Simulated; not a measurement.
System: FePt, space group R-3m (No. 166) (cell built by us, not taken from a database).

Structure:
```
CELL_PARAMETERS angstrom
1.88293 1.88293 3.81393
1.88293 3.81393 1.88293
3.81393 1.88293 1.88293
ATOMIC_POSITIONS crystal
Fe 0.00000 0.00000 0.00000
Pt 0.50000 0.50000 0.50000
```

Input of one of the runs behind the figure:
```
crystal:
  lattice:
    - [1.8829287838, 1.8829287838, 3.8139328512]
    - [1.8829287838, 3.8139328512, 1.8829287838]
    - [3.8139328512, 1.8829287838, 1.8829287838]
  atoms:
    - { symbol: Fe, position: [0.0, 0.0, 0.0], spin: 3.0 }
    - { symbol: Pt, position: [0.5, 0.5, 0.5] }
basis:
  ecutwfc: 420
kpoints:
  mp_grid: { grid: [18, 18, 18] }
hamiltonian:
  xc: pbe
scf:
  occupations: { method: gaussian, width: 0.1 }
  lower_state_search: "off"
output:
  forces: true
  stress: true
  eigenvalues: true
  populations: true
  write_density: true
  write_potential: true
  elf: true
  volumetric_format: npy
magnetization:
  spin_polarized: true
relax:
  adjacent_minimum: "off"
  f_tol: 0.01
  max_steps: 60
  cell: { stress_tol: 0.05 }
```

Launched with:
```bash
dft run input.yaml --threads 1 --pin off --max-ram 2560MiB --backend cpu --events-out ev --progress --plain --runs-dir out
```

Method: several magnetic starts of one crystal ranked with cell and atoms relaxed in each order, signs over the magnetic atoms (u up, d down), a propagation vector with a half doubling the cell with reversed moments; plane-wave DFT of a periodic cell. Level: PBE.

- cell charge: 0 e
- exact exchange fraction: 0
- potentials: PAW default
- wave cutoff: 420 eV
- k mesh: 18x18x18
- occupation rule: Gaussian
- occupation width: 0.1 eV

The k mesh is that of the cell as given; doubled cells use half as many points along the doubled vectors; key: 1 = non-magnetic; 2 = ferromagnetic; 3 = antiferromagnetic doubled q=(1/2 1/2 1/2).

Describe the result: the energy above the lowest of each magnetic start.

Among these starts the lowest is no. 2; the next, no. 3, is 4 meV/atom higher.

```json
{"magnetic start": "no. 1", "energy above the lowest (meV/atom)": "318", "largest site moment (μB)": "0.000", "final order": "non-magnetic"}
{"magnetic start": "no. 2", "energy above the lowest (meV/atom)": "0", "largest site moment (μB)": "2.946", "final order": "ferromagnetic"}
{"magnetic start": "no. 3", "energy above the lowest (meV/atom)": "4", "largest site moment (μB)": "2.881", "final order": "antiferromagnetic"}
```

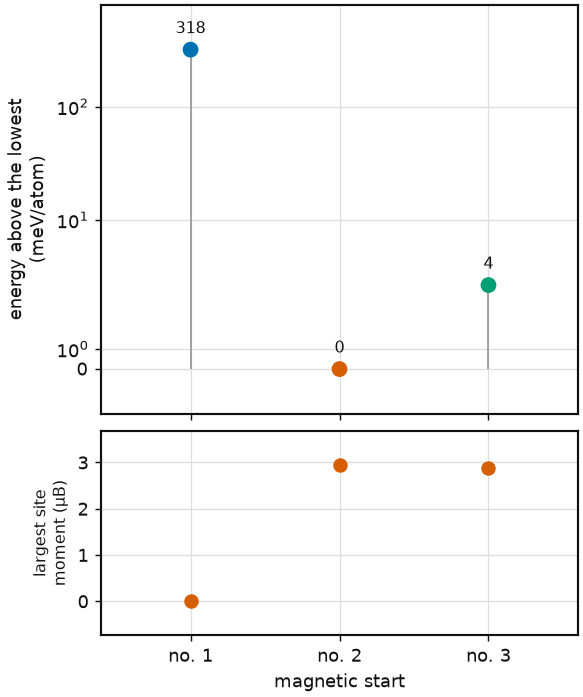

The energy axis is linear near zero and logarithmic beyond.

Time and hardware: 3 timed runs behind this (PBE cell relaxation; inputs of 2 to 4 atoms) took 94 s to 3.6 min of wall time each, on one thread of AMD EPYC 7R43 (Zen 3). The hosts were shared with other jobs. The program was a development build.
